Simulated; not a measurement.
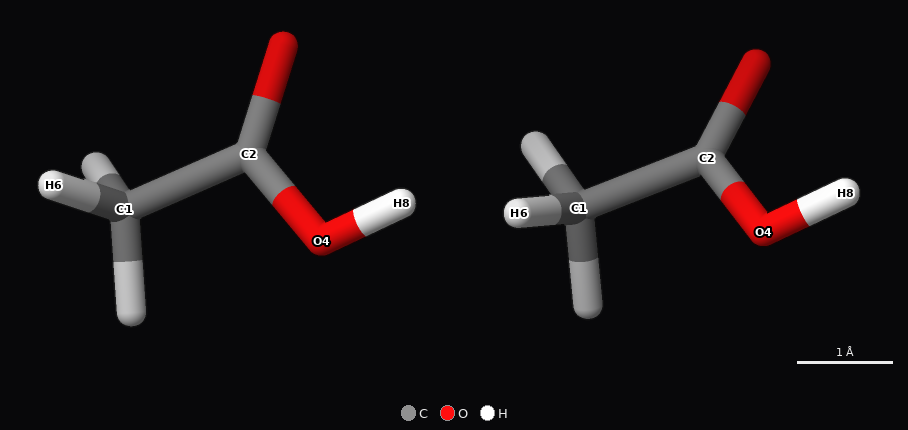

Two geometries of C₂H₄O₂, drawn at one scale. One is the start of a relaxation, the other its converged end. The picture is a stick view, seen at a tilt.

All numbers below come from RKS PBE0-D4/def2-TZVP. Settings: force threshold 0.005 eV/Å; at most 200 steps.

Which one is relaxed?

The right one is the relaxed one. After 14 accepted moves (17 points after the start) the energy has fallen by 2.43 kJ/mol. The largest force component goes from 0.47 to 0.0033 eV/Å. The line search rejected the trial steps at points 3, 6, 12 of the run, counted from 0. The forces were under the threshold at step 14 (counted from 0), but the run went on from there. The atom that moves furthest after the best rigid fit is an O atom (0.44 Å). Largest moves by element: O 0.44 Å, H 0.35 Å, C 0.08 Å. Near-neighbour distances that change, for instance: C–C 1.502 → 1.495 Å, C–O 1.340 → 1.346 Å. Bond angles that change, for instance: C–O–H 110.5° → 106.5°. Among other motions, groups turn about C–C by about 40°.

Time and hardware: the PBE0-D4/def2-TZVP relaxation behind this (8 atoms in its input) needed 32 s (wall time) on 4 threads (processor not recorded). The program was a development build.
